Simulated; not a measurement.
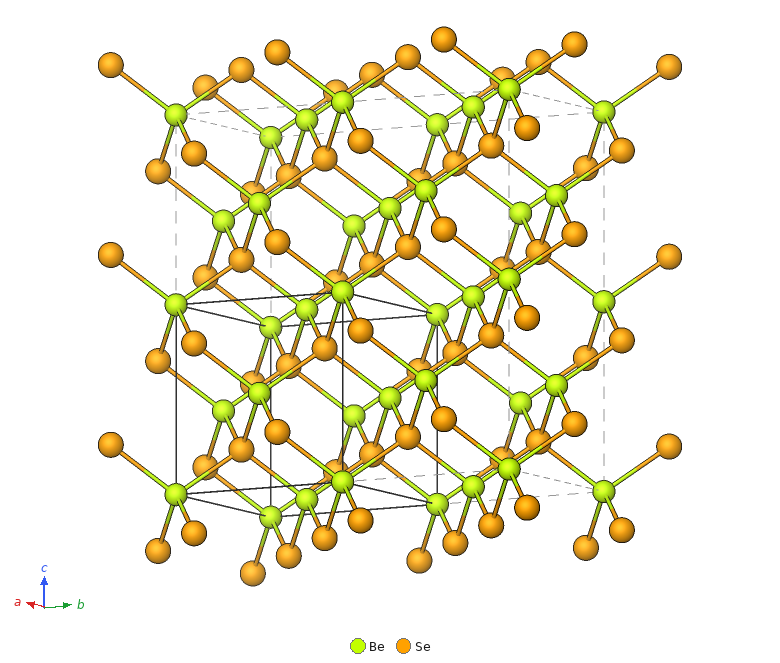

System BeSe (space group F-43m, No. 216); source of the atomic positions: coordinates from a relaxation with DFT, PAW plane waves, r2scan; the starting structure was generated, so it need not be a known form of this composition.

Bonds are taken as Be–Se below 2.5 Å; no other contact counts. Simplification: prune 0- and 1-connected atoms, fold 2-connected ones into links.

### What kind of net remains, and which atoms are its nodes?

A uninodal 4-connected, three-periodic net: Be and Se are 4-connected nodes.

### Does the net have a name?

It is the dia net, known from diamond, zinc blende and cristobalite.

### Is the net interpenetrated?

It is a single net, without interpenetration.

### How many nodes does the smallest cycle have?

Six.

Timing: the run behind this (2 atoms in its input) took 12 s on 2 threads of Arm Neoverse V2. The host was shared with other jobs. The program was a development build.
